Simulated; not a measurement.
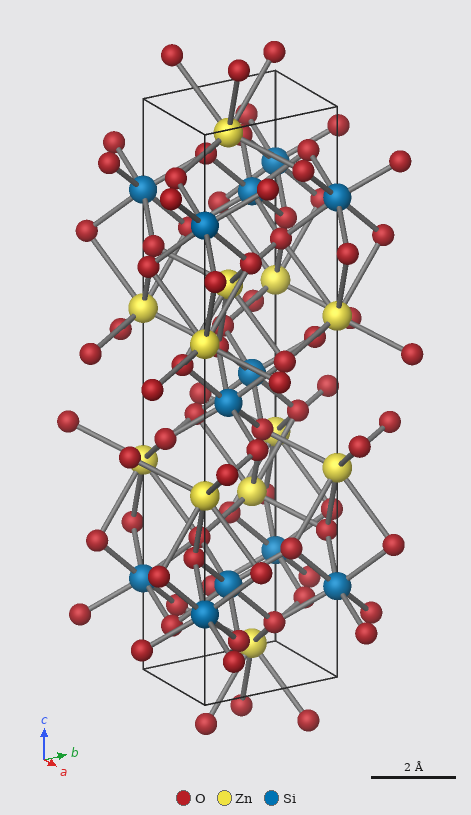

Structure drawing (ball-and-stick), viewed slightly off an axis. The wireframe shows the conventional unit cell. A few atoms beyond the faces are included. Cell: a = 4.76 Å, b = 4.76 Å, c = 13.94 Å, α = 90.00°, β = 90.00°, γ = 120.00°.

About the cell: it is a generated cell, made by putting these elements into a known structure type (the compound may or may not exist in this form), and it is unrelaxed. It went into a calculation with the program.

Question: State composition, symmetry and coordination.

Answer: The material is ZnSiO$_{3}$. Space group R-3 (No. 148), lattice rhombohedral (trigonal R). Atoms per cell: 30 (6 Zn, 6 Si, 18 O). The coordination shell of O holds two Zn and two Si (about 2.0 to 2.3 Å to Zn, 1.8 Å to Si). About every Zn there are six O at about 2.0 to 2.3 Å. Each Si atom is coordinated by six O in a distorted octahedral arrangement at about 1.8 Å. The bonds build a three-dimensional framework.

Setup: DFT, PAW plane waves, r2SCAN; a basis cut at 500 eV, k-points about 0.26 Å⁻¹ apart, Fermi-Dirac smearing of 0.023 eV, no spin polarisation.

Question: Metal or not?

Answer: An insulator at this level, with a gap of 4.50 eV on the k-mesh.

Question: What are the atomic charges by Bader's partition?

Answer: Zn +1.38 e; Si +3.33 e; O -1.57 e.

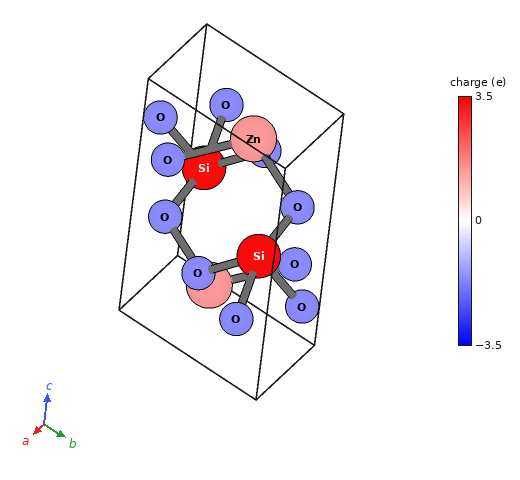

The atoms coloured by those charges. The run's cell of 10 atoms is drawn, so axes and origin can differ from the first picture.

Question: Do the forces and the stress vanish for this geometry?

Answer: No. The largest force is 0.99 eV/Å, on O. The pressure is -2.0 GPa, so the cell would contract.

Run time: the run behind this (10 atoms in its input) took 2.1 min (wall time) on one thread (processor not recorded). The program was a development build.
